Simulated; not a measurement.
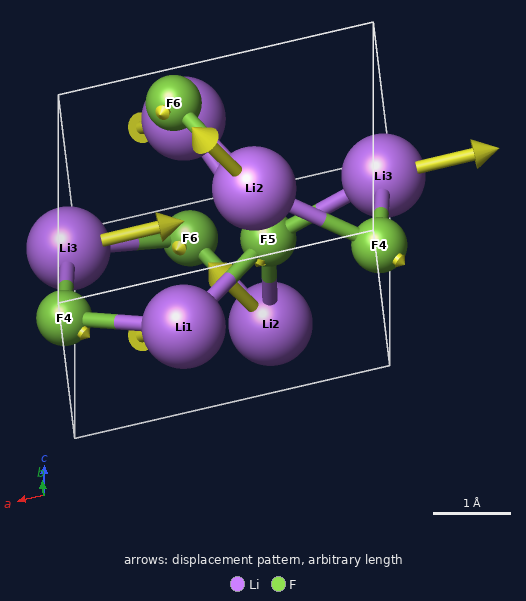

One vibrational mode of a crystal of LiF (a generated structure) at the zone centre. Displacements are drawn as yellow arrows; their common scale and sign are arbitrary. The picture is a ball-and-stick view of the cell of the calculation, seen from a free direction.

Theory: DFT PBE, scalar-relativistic, plane waves, PAW.

The input:
```yaml
crystal:
  lattice:
    - [4.8956860493, 0.0, 0.0]
    - [-2.4478430247, 4.2397884877, 0.0]
    - [0.0, 0.0, 2.9275413202]
  atoms:
    - { symbol: Li, position: [0.6218602309, 0.6218602309, 0.0] }
    - { symbol: Li, position: [0.3781397691, 0.0, 0.3333333333] }
    - { symbol: Li, position: [0.0, 0.3781397691, 0.6666666667] }
    - { symbol: F, position: [0.0, 0.6337045193, 0.1666666667] }
    - { symbol: F, position: [0.3662954807, 0.3662954807, 0.5] }
    - { symbol: F, position: [0.6337045193, 0.0, 0.8333333333] }
basis:
  ecutwfc: 420
kpoints:
  mp_grid: { grid: [6, 6, 8] }
hamiltonian:
  xc: pbe
scf:
  occupations: { method: fixed }
output:
  eigenvalues: true
phonons:
  method: dfpt
  dielectric: true
  rigid_motions: translations
  eigenvectors: true
  qmesh: [2, 2, 4]
  temperatures: { t_max: 1000, t_step: 100 }
  qpath:
    path:
      - [[0.0, 0.0, 0.0], [0.5, 0.0, 0.0], [0.33333333, 0.33333333, 0.0], [0.0, 0.0, 0.0], [0.0, 0.0, 0.5], [0.5, 0.0, 0.5], [0.33333333, 0.33333333, 0.5], [0.0, 0.0, 0.5]]
      - [[0.5, 0.0, 0.5], [0.5, 0.0, 0.0]]
      - [[0.33333333, 0.33333333, 0.5], [0.33333333, 0.33333333, 0.0]]
    npoints: 8
```

Launched with:
```bash
dft run input.yaml --threads 1 --pin off --max-ram 2560MiB --backend cpu --events-out ev --progress --plain --runs-dir out
```

Frequencies are those without the non-analytic (LO–TO) term.

Q: Describe the mode and give its frequency.

A: This is the A₂ mode at 15.3 THz, the highest optical level, infrared-active by symmetry. It stretches the shortest F–Li bonds (1.89 Å); the kinetic energy is shared as Li 95 %, F 5 %. Its infrared intensity is 1.2 (D/Å)²/amu.

The PBE phonon run behind this took 18 min of wall time on one thread of Arm Neoverse V2, with a peak memory of 1 GiB. The host was shared, so the time is rough. The program was a development build.
